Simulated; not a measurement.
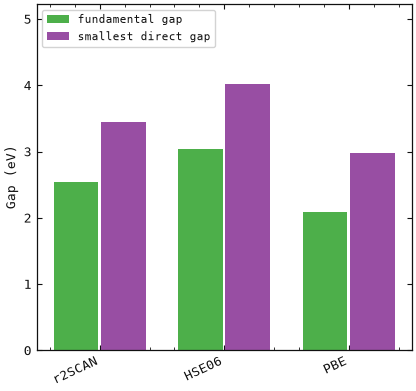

Gaps of CaSe, space group I4/mmm (No. 139), 2 atoms in the cell, rocksalt type, epitaxial (xy) strain +1.0%, at several levels of theory on one cell (plane waves and PAW; edges over the mesh and the special points).

How does the gap depend on the level, and does its kind change?

Answer. In rising order: PBE 2.09 eV, r2SCAN 2.55 eV and HSE06 3.03 eV. It is indirect at every level.

Time and hardware: 3 timed runs behind this (inputs of 2 atoms) took 7.2 s to 4.9 min of wall time each, on 4 threads of Intel Xeon at 2.5 GHz (Skylake/Cascade Lake). The hosts were shared with other jobs. The program was a development build.
